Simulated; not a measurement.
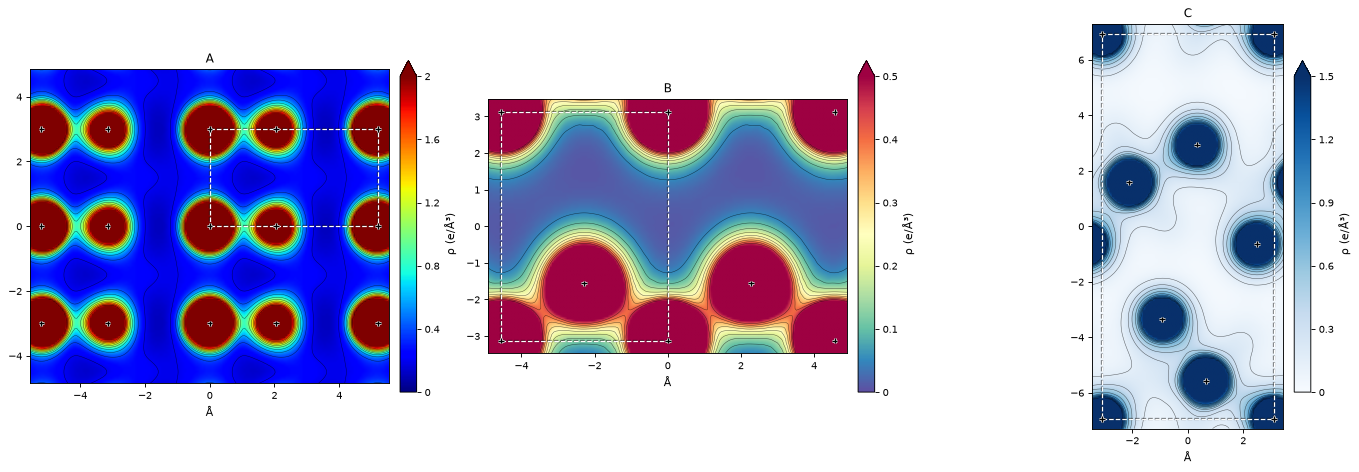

The valence electron density of 3 systems, each on a plane through atoms (crosses mark nuclei in the plane).

These are results of DFT, PBE, plane-wave PAW, default files, scalar-relativistic, not measurements.

System 1: Te2W, the (100) plane of the conventional cell. Space group Pmn2₁; computed pressure about 5 GPa in this cell.

```yaml
crystal:
  lattice:
    - [3.44875, 0.00000, 0.00000]
    - [0.00000, 6.19710, 0.00000]
    - [0.00000, 0.00000, 13.87984]
  atoms:
    - { symbol: Te, position: [0.50000, 0.70443, 0.90123] }
    - { symbol: Te, position: [0.00000, 0.29557, 0.40123] }
    - { symbol: Te, position: [0.00000, 0.64628, 0.65948] }
    - { symbol: Te, position: [0.50000, 0.35372, 0.15948] }
    - { symbol: Te, position: [0.50000, 0.15030, 0.61338] }
    - { symbol: Te, position: [0.00000, 0.84970, 0.11338] }
    - { symbol: Te, position: [0.00000, 0.19788, 0.85533] }
    - { symbol: Te, position: [0.50000, 0.80212, 0.35533] }
    - { symbol: W, position: [0.00000, 0.45519, 0.01521] }
    - { symbol: W, position: [0.50000, 0.54481, 0.51521] }
    - { symbol: W, position: [0.50000, 0.09873, 0.99957] }
    - { symbol: W, position: [0.00000, 0.90127, 0.49957] }
```

System 2: HgTe, the (100) plane of the conventional cell. Space group I-4m2; computed pressure about 6 GPa in this cell.

```xyz
4
Lattice="3.2235 -3.2235 0.0000 3.2235 3.2235 0.0000 0.0000 0.0000 6.2536" Properties=species:S:1:pos:R:3 pbc="T T T"
Hg    0.0000    0.0000    0.0000
Hg    3.2235    0.0000    3.1268
Te    1.6118    1.6118    1.5634
Te    1.6118   -1.6118    4.6902
```

System 3: TaN, the (010) plane of the conventional cell. Space group P-62m; computed pressure about −5 GPa in this cell; the program warned that a starting moment wasn't kept; spin-polarised, but the moments vanished.

**Which map belongs to which system?**

Panel A is system 3, TaN: the plane holds Ta and N. Ta–N (2.04 Å): ρ at the midpoint is about 0.87 e/Å³. Panel B is system 2, HgTe: the plane holds Hg and Te. Hg–Te (2.76 Å): the density is about 0.41 e/Å³ at the midpoint. Panel C is system 1, Te2W: the plane holds Te and W. Te–W (2.72 Å): the density is about 0.44 e/Å³ at the midpoint.

Run times: 3 timed runs behind this (inputs of 2 to 12 atoms) took 21 s to 2.4 min of wall time each, on 1 to 4 threads of AMD EPYC 9R14 (Zen 4) or Intel Xeon Platinum 8375C (Ice Lake). Launch command of the longest: `dft run input.yaml --threads 4 --pin off --max-ram 8192MiB --backend cpu --events-out ev --progress --plain --runs-dir out`. The hosts were shared, so the times are rough. The program was a development build.
